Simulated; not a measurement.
Single-point calculation of LaNbO4

The run: single-point calculation of LaNbO4 (I4₁/a, 12 atoms in the cell). Method and program: DFT PBE+U, scalar-relativistic, plane waves, PAW, Ueff = 5.5 eV on O p, no spin polarisation.

The structure was built on a prototype by a generator; it need not be a known phase. Figures and captions count atoms from 1; the log counts them from 0 in places.

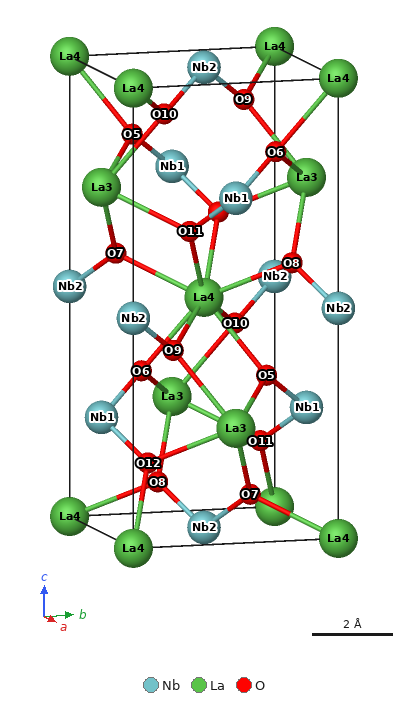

**Figure 1.** The structure (ball-and-stick view of the cell 2 times as large as that of the calculation, set on its symmetry axes, seen slightly off an axis; atoms are numbered from 1 in the order of the input). An atom can appear more than once, as a periodic image.

### Input file
```yaml
crystal:
  lattice:
    - [-2.70509973, 2.70509973, 5.86939052]
    - [2.70509973, -2.70509973, 5.86939052]
    - [2.70509973, 2.70509973, -5.86939052]
  atoms:
    - { symbol: Nb, position: [0.25, 0.75, 0.5] }
    - { symbol: Nb, position: [0.5, 0.5, 0.0] }
    - { symbol: La, position: [0.75, 0.25, 0.5] }
    - { symbol: La, position: [0.0, 0.0, 0.0] }
    - { symbol: O, position: [0.0942, 0.9863, 0.4093] }
    - { symbol: O, position: [0.577, 0.6849, 0.5907] }
    - { symbol: O, position: [0.7363, 0.827, 0.3921] }
    - { symbol: O, position: [0.4349, 0.3442, 0.6079] }
    - { symbol: O, position: [0.6558, 0.2637, 0.0907] }
    - { symbol: O, position: [0.173, 0.5651, 0.9093] }
    - { symbol: O, position: [0.0137, 0.423, 0.1079] }
    - { symbol: O, position: [0.3151, 0.9058, 0.8921] }
basis:
  ecutwfc: 420
kpoints:
  mp_grid: { grid: [6, 6, 6] }
hamiltonian:
  xc: pbe
  hubbard: { sites: [{ species: O, l: p, u_eff: 5.5 }] }
scf:
  occupations: { method: gaussian, width: 0.1 }
output:
  forces: true
  stress: true
  eigenvalues: true
```

Hardware: 8 threads of Arm Neoverse V2, 24 GiB of memory available, shared host.

Launched with:
```bash
dft run input.yaml --threads 8 --pin off --max-ram 14336MiB --backend cpu --events-out ev --progress --plain --runs-dir out
```

### What the program printed
```
Nb: projections on atomic orbitals take those of the free atom [Ar 3d10] 4s2 4p6 4d4 5s1, of charge +0.00 (hamiltonian.pseudopotentials.projection_atoms); the dataset's partial waves leave at most 4.9e-6 of an orbital's norm unspanned inside its sphere
La: projections on atomic orbitals take those of the free atom [Kr 4d10] 4f0 5s2 5p6 5d1 6s2, of charge +0.00 (hamiltonian.pseudopotentials.projection_atoms); the dataset's partial waves leave at most 1.9e-5 of an orbital's norm unspanned inside its sphere
O: projections on atomic orbitals take those of the free atom [He] 2s2 2p4, of charge +0.00 (hamiltonian.pseudopotentials.projection_atoms); the dataset's partial waves leave at most 1.9e-8 of an orbital's norm unspanned inside its sphere
Engine: dft, aarch64-unknown-linux-gnu
Pseudopotentials: kind: paw
Pseudopotential: Nb, paw, valence charge 13, recommended cutoff 420 eV (normal), Nb.paw
Pseudopotential: La, paw, valence charge 11, recommended cutoff 420 eV (normal), La.paw
Pseudopotential: O, paw, valence charge 6, recommended cutoff 420 eV (normal), O.paw
Functional definition: PBE
  parameter kappa = 0.804
  parameter beta = 0.06672455060314922
  exchange = pbe_x(kappa = kappa, mu = beta*pi^2/3)
  correlation = pbe_c(beta = beta)
Crystal: 12 atoms, lattice volume = 171.799 Å³
Basis set: ecut = 420 eV, 3379 PW (Γ), exchange–correlation on 96×96×96 points (8 copies of the dense FFT grid, shifted against one another)
Bands: 60, of which v1, the nominal top of the filled ones, is band 48 counted from 1 (47 counted from 0)
Symmetry: 8 space group operations
Space group: I41/a (ITA 88), of the structure as read, at distance tolerance 5.6e-5 Å
k-points: 36 of 216
Non-local potential: Nb, projectors of the file, l = 0: 3, l = 1: 2, l = 2: 2, l = 3: 1
Non-local potential: La, projectors of the file, l = 0: 3, l = 1: 2, l = 2: 2, l = 3: 3
Non-local potential: O, projectors of the file, l = 0: 2, l = 1: 2, l = 2: 1
PAW form: soft (Blöchl's): semilocal exchange-correlation on the pseudo side does not see the compensation charge
PAW one-centre angular grid: Nb, 590 points (default); XC on 64 Gauss nodes
PAW one-centre angular grid: La, 590 points (default); XC on 64 Gauss nodes
PAW one-centre angular grid: O, 110 points (default); XC on 64 Gauss nodes
Initial density: superposition of atomic densities (chi_scale 0.1, normalization cell, long waves of neutral atoms under a Hubbard term (reshape's long-wave potential 0.01 eV rms, cloud 2.73 Å wide))
Initial wavefunctions: pseudopotential atomic-orbital guess
Functional: x = pbe(κ = 0.804, μ = 0.2195149727645171), c = pbe(β = 0.06672455060314922)
SCF iter   1: F=—  HF=-26143.722281 eV  |F-HF|=—  |Δ(HF+E_count)|=         —  Δρ=8.41e-2  dr2=1.92e1  ethr=3.10e-3  ⟨swp⟩=4.9  Hψ=6882  notcnv=0
preconditioner: auto → Resta (q_TF=auto, 2.476 Å⁻¹)  ε∞=6.6  [insulator: Δε(μ)=3.765 eV  Ē_g=10.413 eV  σ=0.100 eV  W_gap=1.00  n_scr=36 (ndim 8)  ℏωp=24.7 eV  f_vac=0.000  D(μ)=0.00/eV (n_scr^D=0)  ε∞_Penn≈6.6]
SCF iter   2: F=—  HF=-26142.574406 eV  |F-HF|=—  |Δ(HF+E_count)|=    1.15e0  Δρ=3.94e-2  dr2=2.70e0  ethr=3.10e-3  ⟨swp⟩=4.0  Hψ=4950  notcnv=0  defer=1
SCF iter   3: F=—  HF=-26142.852191 eV  |F-HF|=—  |Δ(HF+E_count)|=   2.78e-1  Δρ=1.68e-2  dr2=6.11e-1  ethr=2.82e-3  ⟨swp⟩=6.0  Hψ=7325  notcnv=0  defer=178
SCF iter   4: F=—  HF=-26142.880590 eV  |F-HF|=—  |Δ(HF+E_count)|=   2.84e-2  Δρ=5.46e-3  dr2=4.99e-2  ethr=6.37e-4  ⟨swp⟩=5.9  Hψ=4273  notcnv=0  defer=262
SCF iter   5: F=—  HF=-26142.902388 eV  |F-HF|=—  |Δ(HF+E_count)|=   2.18e-2  Δρ=1.32e-3  dr2=4.75e-3  ethr=5.19e-5  ⟨swp⟩=2.5  Hψ=4033  notcnv=0  defer=281
SCF iter   6: F=—  HF=-26142.906636 eV  |F-HF|=—  |Δ(HF+E_count)|=   4.25e-3  Δρ=5.29e-4  dr2=8.49e-4  ethr=4.95e-6  ⟨swp⟩=2.9  Hψ=3704  notcnv=0  defer=281
SCF iter   7: F=—  HF=-26142.906911 eV  |F-HF|=—  |Δ(HF+E_count)|=   2.75e-4  Δρ=1.44e-4  dr2=4.31e-5  ethr=8.84e-7  ⟨swp⟩=2.0  Hψ=3353  notcnv=0  defer=281
SCF iter   8: F=—  HF=-26142.906813 eV  |F-HF|=—  |Δ(HF+E_count)|=   9.81e-5  Δρ=3.00e-5  dr2=1.89e-6  ethr=4.49e-8  ⟨swp⟩=2.0  Hψ=3639  notcnv=0  defer=281
SCF iter   9: F=-26142.906814 eV  HF=-26142.906814 eV  |F-HF|=5.58e-8  |Δ(HF+E_count)|=   1.44e-6  Δρ=5.01e-6  dr2=4.29e-8  ethr=1.04e-10  ⟨swp⟩=15.6  Hψ=15666  notcnv=0
SCF 1 converged in 9 iterations: F = -26142.906814 eV  dr2 = 4.29e-8
  greatest PAW one-centre occupation: 0.999 electrons in one spin orbital (limit 2), on the Nb atom at site 1 (counted from 0), in its partial waves of l = 0
SCF converged after 9 iterations
Free energy (F): -26142.906814 eV
Harris-Foulkes:  -26142.906814 eV  (|F-HF|=5.58e-8)
Internal energy: -26142.906814 eV  (E = F + TS)
E sigma→0 (E₀):  -26142.906814 eV
Fermi energy:    9.730357 eV
--- Per-component energies (eV) ---
  E_band       = -454.362352
  E_kinetic    = 2588.907447
  E_local      = -5600.948083  (includes V_loc(G=0)·N_el)
  E_nonlocal   = 806.329492
  E_hartree    = 1967.237665
  E_xc         = -1225.321552
  E_vxc        = -1480.177266  (∫ρ·V_xc dr)
  E_hubbard    = 18.385617  (on-site DFT+U / exact-exchange correction)
  E_vhub       = -73.056018  (the Hubbard potential's part of the band-sum identity)
  E_paw        = -18245.061957  (= ΣΔE_a)
  E_vpaw       = -629.913475  (= ΣTr[D̂ρ^β])
  E_aug_tail   = 0.020172  (compensation charges beyond the density's cutoff)
  E_ewald      = -6452.455616
  E_smearing   = -0.000000  (= −TS)
  E_closure    = -0.000000  (closes the sum)
  Σ components = -26142.906814   (vs F -26142.906814, Δ=0.00e0)
--- Forces (eV/Å), atoms counted from 1 ---
  atom   1  Nb    -0.00000000     0.00000000     0.00000000
  atom   2  Nb     0.00000000     0.00000000     0.00000000
  atom   3  La     0.00000000     0.00000000     0.00000000
  atom   4  La     0.00000000     0.00000000     0.00000000
  atom   5  O      0.54317220    -0.80538664     0.44427121
  atom   6  O     -0.54317220     0.80538664     0.44427121
  atom   7  O      0.80538664     0.54317220     0.44427121
  atom   8  O     -0.80538664    -0.54317220     0.44427121
  atom   9  O     -0.54317220     0.80538664    -0.44427121
  atom  10  O      0.54317220    -0.80538664    -0.44427121
  atom  11  O     -0.80538664    -0.54317220    -0.44427121
  atom  12  O      0.80538664     0.54317220    -0.44427121
  max |Σ_I F_I| component: 1.11e-16 eV/Å
--- Stress (GPa, compression-positive) ---
        7.208539       0.000000       0.000000
       -0.000000       7.208539       0.000000
        0.000000       0.000000       4.768932
  P = ⅓ Tr σ = 6.3953 GPa (63.953 kbar)
--- Band table (eV; the first three rows and the last of 36) ---
  k-point 0: bands = ["-46.1422", "-46.1397", "-22.4491", "-22.4491", "-22.4354", "-22.4354", "-22.4196", "-22.3782", "-21.7604", "-21.6862", "-7.9127", "-7.5341", "-7.3707", "-7.3707", "-7.2167", "-7.2167", "-6.9961", "-6.8042", "-5.0927", "-4.8947", "-4.8947", "-4.6307", "-4.6307", "-4.4202", "3.6449", "3.8676", "3.8676", "3.9461", "4.0787", "4.6335", "4.6435", "4.9148", "5.1536", "5.1811", "5.1811", "5.2787", "5.6828", "5.6828", "5.9102", "5.9619", "6.1076", "6.1076", "6.3453", "6.3453", "6.5946", "6.7867", "7.1363", "7.1363", "12.4706", "12.5687", "12.6636", "12.7522", "12.9166", "12.9166", "12.9578", "12.9578", "12.9723", "13.0789", "13.0789", "13.1291"]
  k-point 1: bands = ["-46.1424", "-46.1391", "-22.4497", "-22.4483", "-22.4399", "-22.4388", "-22.4140", "-22.3797", "-21.7509", "-21.6909", "-7.8998", "-7.8007", "-7.4239", "-7.3165", "-7.2794", "-7.0043", "-6.9164", "-6.7246", "-5.1762", "-4.8818", "-4.7685", "-4.7631", "-4.6826", "-4.3388", "3.7024", "3.7034", "3.9570", "4.1611", "4.4370", "4.5330", "4.7042", "4.8247", "4.9012", "4.9580", "5.2346", "5.3675", "5.4726", "5.7074", "5.7608", "6.0540", "6.1842", "6.2071", "6.2138", "6.4268", "6.7958", "6.8158", "6.9352", "7.0457", "12.4520", "12.4751", "12.6675", "12.7378", "12.9364", "12.9513", "12.9842", "12.9978", "13.0419", "13.0603", "13.0780", "13.1029"]
  k-point 2: bands = ["-46.1419", "-46.1388", "-22.4501", "-22.4459", "-22.4456", "-22.4424", "-22.4044", "-22.3849", "-21.7351", "-21.7049", "-7.8364", "-7.8269", "-7.5921", "-7.3314", "-7.1805", "-7.0393", "-6.8026", "-6.7657", "-5.2153", "-4.9791", "-4.8339", "-4.7697", "-4.5406", "-4.2842", "3.8096", "3.9595", "4.1638", "4.2835", "4.2914", "4.4253", "4.5149", "4.8398", "4.8919", "4.9732", "5.2495", "5.3958", "5.5252", "5.7903", "5.8783", "5.9207", "6.0134", "6.2338", "6.2767", "6.5081", "6.5159", "6.6666", "6.9261", "6.9860", "12.3505", "12.3713", "12.6794", "12.6823", "12.8842", "12.9440", "12.9815", "12.9867", "13.0311", "13.0626", "13.0977", "13.1015"]
  k-point 35: bands = ["-46.1385", "-46.1385", "-22.4518", "-22.4518", "-22.4317", "-22.4317", "-22.4017", "-22.4017", "-21.7194", "-21.7194", "-7.8299", "-7.8299", "-7.6417", "-7.6417", "-6.7614", "-6.7614", "-6.7256", "-6.7256", "-5.4317", "-5.4317", "-4.7845", "-4.7845", "-4.3284", "-4.3284", "3.7091", "3.7091", "4.2636", "4.2636", "4.3353", "4.3353", "4.5813", "4.5813", "4.6562", "4.6562", "5.5094", "5.5094", "5.5903", "5.5903", "5.9334", "5.9334", "6.1469", "6.1469", "6.6104", "6.6104", "6.7151", "6.7151", "7.1507", "7.1507", "12.4217", "12.4217", "12.6876", "12.6876", "12.7322", "12.7322", "12.9991", "12.9991", "13.0126", "13.0126", "13.0504", "13.0504"]
Occupation matrices written to [file]
```

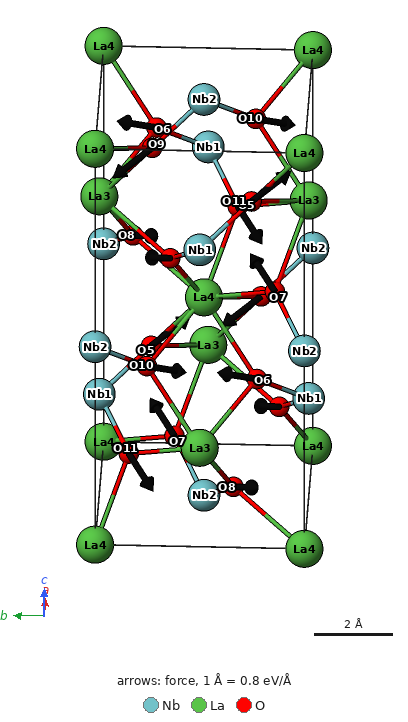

**Figure 2.** Forces on the atoms as black arrows (ball-and-stick view of the cell 2 times as large as that of the calculation, set on its symmetry axes, seen at an oblique angle; atoms are numbered from 1 in the order of the input). The largest act on all 8 O atoms (1.07 eV/Å). The geometry is not a stationary point of this energy.

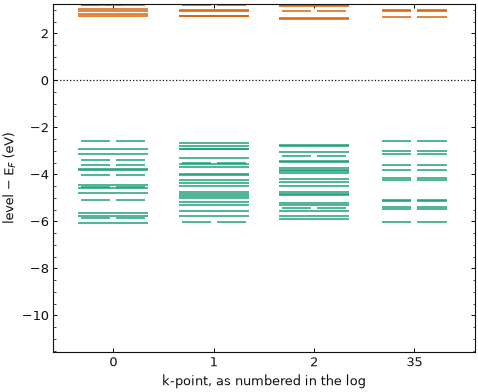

**Figure 3.** Kohn–Sham levels near the Fermi level (dotted) at the few k-points that the log prints; levels within 0.02 eV of each other stand side by side. Among these points the highest filled and lowest empty levels are 5.20 eV apart; the gap on the full mesh, 5.15 eV, has an edge at a point that isn't printed.

### Summary

| quantity | value |
| --- | --- |
| outcome | converged |
| space group (tolerance 0.01 Å) | I4₁/a (88) |
| electrons treated | 96 |
| free energy | −26142.9068 eV |
| Fermi energy | 9.730 eV |
| gap on the k-point mesh | 5.15 eV |
| pressure | 6.40 GPa |
| largest force (length of the vector) | 1.068 eV/Å |
| wall time | 4.6 s (CPU time 34 s) |
| peak memory | 1.3 GiB |

### Remarks

The cell is under a pressure of 6.4 GPa at this level, so it is not at its equilibrium volume.
